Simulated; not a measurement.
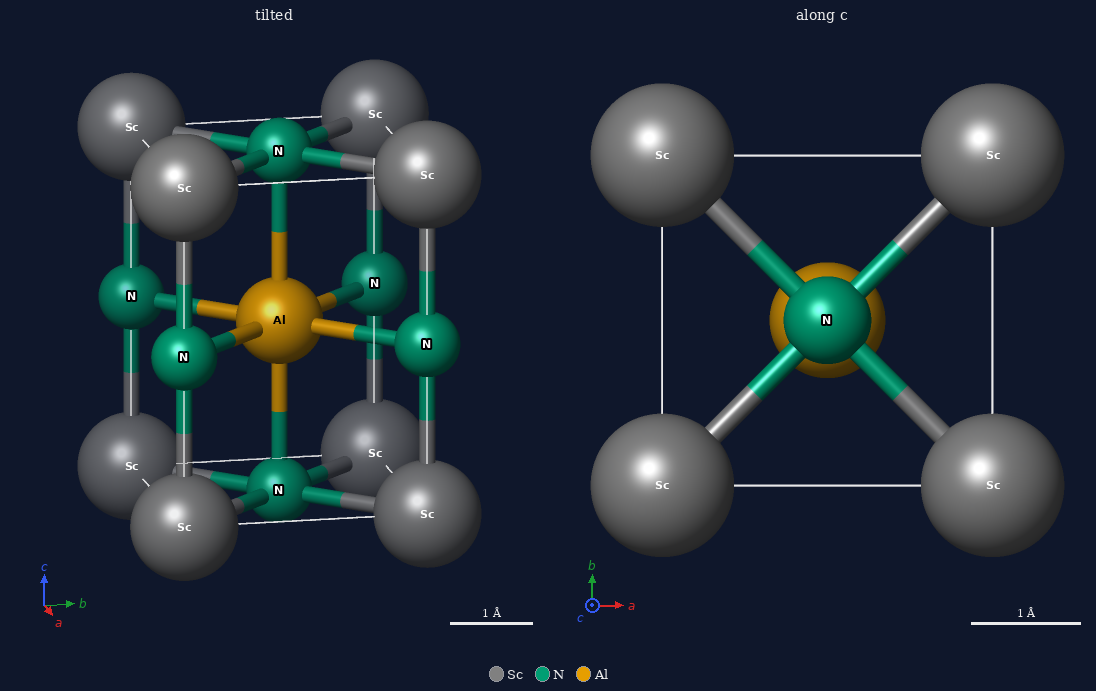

The figure gives a ball-and-stick picture of the atoms, viewed slightly off an axis and along the c axis. The wireframe shows the conventional unit cell.

ScAlN$_{2}$, space group P4/mmm (No. 123), a = 3.045 Å, b = 3.045 Å, c = 4.286 Å, α = 90.00°, β = 90.00°, γ = 90.00°. Source of the structure: a structure type filled with these elements by a generator (whether the compound takes this form wasn't checked). The cell was then strained or its atoms displaced on purpose. The program was used for an electronic-structure calculation on it.

This one geometry was computed with an electronic-structure code (DFT, plane waves, PAW) at three levels of theory: PBE, HSE06 and r2SCAN. It was relaxed with r2SCAN and then strained.

**Which level gives the highest pressure at this volume, and what does that say about its equilibrium volume?**

Highest: PBE (5.3 GPa), which points to the largest equilibrium volume. Lowest, with the smallest volume: HSE06 (0.2 GPa). Levels within 0.5 GPa of each other can't be told apart.

**How does the band gap change with the level of theory?**

PBE: a gap of 0.70 eV, direct; r2SCAN: a gap of 1.12 eV, direct; HSE06: a gap of 1.83 eV, direct.

**Collect the results in a table.**

| level | cutoff (eV) | k-mesh of the run's cell | gap (eV) | pressure (GPa) |
| --- | --- | --- | --- | --- |
| PBE | 420 | 8×8×6 | 0.70 | 5.3 |
| HSE06 | 420 | 6×6×4 | 1.83 | 0.2 |
| r2SCAN | 500 | 8×8×6 | 1.12 | 1.8 |

Gaps are taken on the k-mesh or band path of each run.

Wall-clock times with 4 atoms in the input: PBE single point, 0.99 s; r2SCAN single point, 2.2 s; HSE06 single point, 30 s. They ran on 4 threads of Arm Neoverse V1. Launch command: `dft run input.yaml --threads 4 --pin off --max-ram 3686MiB --backend cpu --events-out ev --progress --plain --runs-dir out`. This isn't a like-for-like benchmark. The hosts were shared, and the program was a development build.
